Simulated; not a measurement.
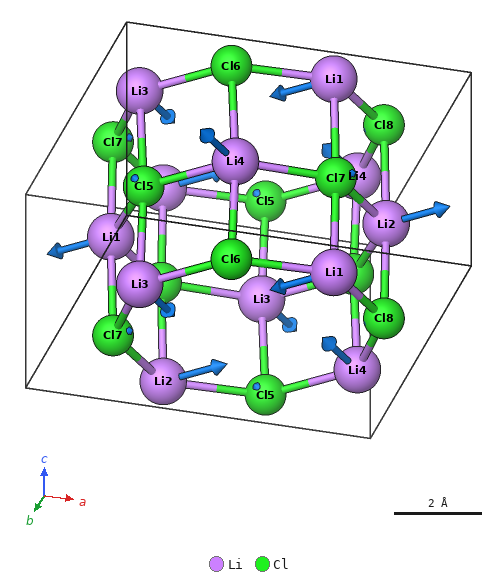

One vibrational mode of solid LiCl (a generated structure) at the zone centre. The blue arrows are the displacements of the atoms (eigenvector over the root of the mass), of arbitrary overall length and sign. The picture is a ball-and-stick view of the conventional cell (2 times the calculation's cell), seen from a free direction. Lengths and directions refer to the drawn axes.

These are results of an electronic-structure code, DFT PBE, scalar-relativistic, plane waves, PAW, not measurements.

Input
```yaml
crystal:
  lattice:
    - [-4.1711980156, 4.1711980156, 2.5933051598]
    - [4.1711980156, -4.1711980156, 2.5933051598]
    - [4.1711980156, 4.1711980156, -2.5933051598]
  atoms:
    - { symbol: Li, position: [0.1424624144, 0.6424624144, 0.7849248287] }
    - { symbol: Li, position: [0.8575375856, 0.3575375856, 0.2150751713] }
    - { symbol: Li, position: [0.3575375856, 0.1424624144, 0.5] }
    - { symbol: Li, position: [0.6424624144, 0.8575375856, 0.5] }
    - { symbol: Cl, position: [0.8484809426, 0.6515190574, 0.5] }
    - { symbol: Cl, position: [0.1515190574, 0.3484809426, 0.5] }
    - { symbol: Cl, position: [0.6515190574, 0.1515190574, 0.8030381149] }
    - { symbol: Cl, position: [0.3484809426, 0.8484809426, 0.1969618851] }
basis:
  ecutwfc: 420
kpoints:
  mp_grid: { grid: [6, 6, 6] }
hamiltonian:
  xc: pbe
scf:
  occupations: { method: fixed }
output:
  eigenvalues: true
phonons:
  method: dfpt
  dielectric: true
  rigid_motions: translations
  eigenvectors: true
  qmesh: [2, 2, 2]
  temperatures: { t_max: 1000, t_step: 100 }
  qpath:
    path:
      - [[0.0, 0.0, 0.0], [0.0, 0.0, 0.5], [-0.5, 0.5, 0.5], [0.0, 0.0, 0.0], [0.34663304, 0.34663304, -0.34663304]]
      - [[-0.34663304, 0.65336696, 0.34663304], [-0.5, 0.5, 0.5]]
      - [[0.0, 0.0, 0.5], [0.25, 0.25, 0.25], [0.0, 0.5, 0.0], [0.0, 0.0, 0.0]]
    npoints: 8
```

Run as
```bash
dft run input.yaml --threads 4 --pin off --max-ram 8192MiB --backend cpu --events-out ev --progress --plain --runs-dir out
```

Frequencies are those without the non-analytic (LO–TO) term.

### What mode is this, and where does it lie in the spectrum?

This is the A₂g mode at 212 cm⁻¹, optical level 9 of 14, counted from below (close levels taken together), silent by symmetry (neither infrared- nor Raman-active). Atoms of one kind move against one another, with no net shift of any sublattice; the kinetic energy is shared as Li 93 %, Cl 7 %.

A run of the PBE phonon calculation behind this took 8.2 min (wall time) on 4 threads of Intel Xeon Platinum 8259CL (Skylake/Cascade Lake), with a peak memory of 2.6 GiB. The host was shared with other jobs. The program was a development build.
